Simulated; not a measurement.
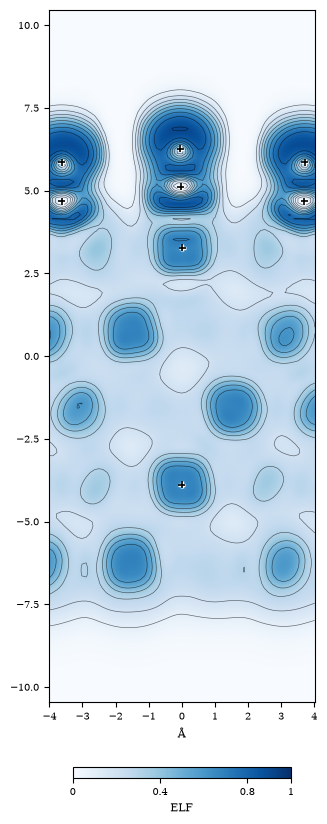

The electron localisation function on a plane through atoms (crosses mark nuclei in the plane).

Theory: DFT PBE, scalar-relativistic, plane waves, PAW.

Candidates:
A. C, a = 9.84 Å, b = 9.84 Å, c = 16.00 Å, α = 90.00°, β = 90.00°, γ = 60.00°. 
B. Pt10CO (slab), a = 5.55 Å, b = 4.81 Å, c = 28.06 Å, α = 90.00°, β = 90.00°, γ = 90.00°. 

### Which system is this?

Candidate B: Pt10CO on the (11̄0) plane of the calculation cell, a cut from vacuum to vacuum, which holds Pt, C and O. C–O (1.15 Å): the ELF peaks at about 0.85 between the atoms. Pt–C (1.85 Å): the ELF peaks at about 0.90 in the valence shell of C, 0.5 Å from its nucleus, and is about 0.30 at the midpoint.

Of two timed runs behind this (inputs of 24 to 32 atoms), the shorter took 55 s of wall time and the longer 22 min, on 8 threads of Arm Neoverse V1 or Arm Neoverse V2. The hosts were shared with other jobs. The program was a development build.
